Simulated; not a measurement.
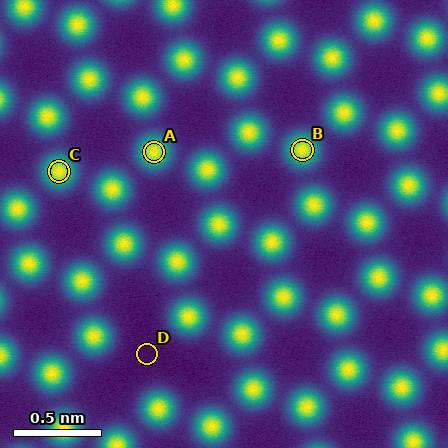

Dark-field STEM-like image of Cs (P6_3/mmc, No. 194) along [001]. Simulated incoherent Z contrast: every atom adds Z^1.7 spread by a probe of 1.30 Å full width; channelling and multiple scattering are left out. The probe carries 15 % of its weight in a tail 2.5 times as wide. The display is stretched by a gamma of 0.65; percentages refer to the linear signal. Shot noise and a slight drift were added.

The sample is 1 repeat (9.2 Å) thick. One point defect was put into the perfect crystal, without relaxing the atoms around it. Brightness is counted from the darkest point of the image. Host structure: the end point of a relaxation at fixed volume with DFT r2SCAN, scalar-relativistic, plane waves, PAW; the starting structure was generated, so it need not be a known form of this composition.

Question: Which ringed column holds the defect, and does it scatter more or less than its equals?

Answer: D; it scatters less. The column holds 1 atom (Cs) through the sample, and one Cs atom is missing, so its peak vanishes.

Run time: the r2SCAN fixed-volume relaxation behind this (2 atoms in its input) needed 31 s of wall time on 2 threads (processor not recorded). The program was a development build.
